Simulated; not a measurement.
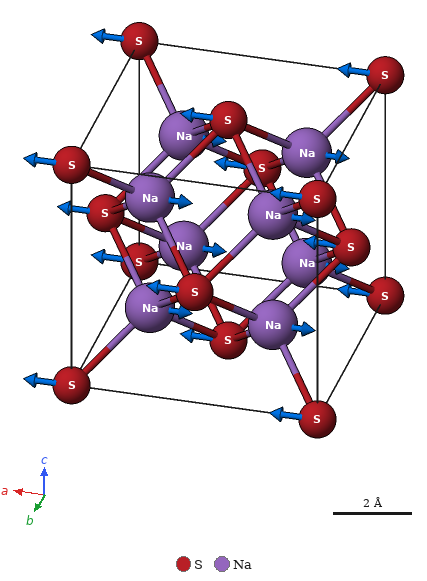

Phonons of a crystal of Na₂S (a generated structure) at a fixed volume, at the zone centre. The optical levels lie at 178 (×3), 188 (×3) cm⁻¹. One mode is drawn. The blue arrows are the displacements of the atoms (eigenvector over the root of the mass), of arbitrary overall length and sign. Style: ball-and-stick. Shown: the conventional cell (4 times the calculation's cell), from a free direction. Lengths and directions refer to the drawn axes.

Method: DFT PBEsol, scalar-relativistic, plane waves, PAW. Set-up: plane-wave cutoff 420 eV; k-point mesh 8 × 8 × 8; occupations fixed; no spin polarisation.

Frequencies are those without the non-analytic (LO–TO) term.

Question: To which level does it belong?

Answer: The level at 188 cm⁻¹. This is the T₁u mode (triply degenerate; one member of the set is drawn), the highest optical level, infrared-active by symmetry. The S sublattice moves against the Na sublattice, along a; the kinetic energy is shared as S 59 %, Na 41 %. Its infrared intensity is 14 (D/Å)²/amu for the set. The value is the transverse one; the longitudinal partner lies at 271 cm⁻¹.

Timing: the PBEsol phonon run behind this needed 2.5 min of wall time on one thread of Arm Neoverse N1, with a peak memory of 0.62 GiB. Launch command: `dft run input.yaml --threads 1 --pin off --max-ram 1228MiB --backend cpu --events-out ev --progress --plain --runs-dir out`. The host was shared, so the time is rough. The program was a development build.
